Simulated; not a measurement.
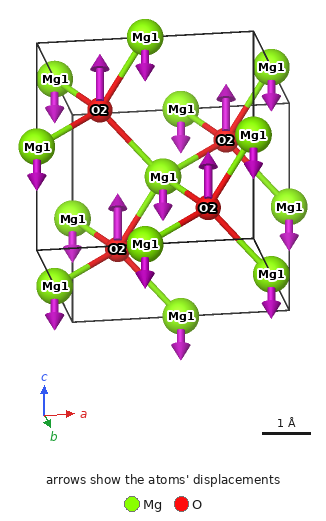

The lowest optical mode of crystalline MgO (a generated structure), space group F-43m (No. 216), at the zone centre. The purple arrows give the relative displacements of the atoms. A ball-and-stick model of the conventional cell (4 times the calculation's cell), seen from a free direction. Lengths and directions refer to the drawn axes.

Theory: DFT PBE, scalar-relativistic, plane waves, PAW. (plane-wave cutoff 420 eV; k-point mesh 8 × 8 × 8; occupations fixed; no spin polarisation)

Frequencies are those without the non-analytic (LO–TO) term.

Is the structure stable against all modes at this point?

Answer. Yes: this softest mode has a real frequency, and so have all others here. That speaks for this wave vector alone: the rest of the zone isn't judged here. This is the T₂ mode (triply degenerate; one member of the set is drawn) at 480 cm⁻¹, the only optical level, infrared- and Raman-active by symmetry. The O sublattice moves against the Mg sublattice, along c; the kinetic energy is shared as O 60 %, Mg 40 %. Its infrared intensity is 24 (D/Å)²/amu for the set. The value is the transverse one; the longitudinal partner lies at 676 cm⁻¹.

The PBE phonon run behind this needed 1.9 min on one thread of Intel Xeon Platinum 8375C (Ice Lake), with a peak memory of 0.7 GiB. Launch command: `dft run input.yaml --threads 1 --pin off --max-ram 2560MiB --backend cpu --events-out ev --progress --plain --runs-dir out`. The host was shared with other jobs. The program was a development build.
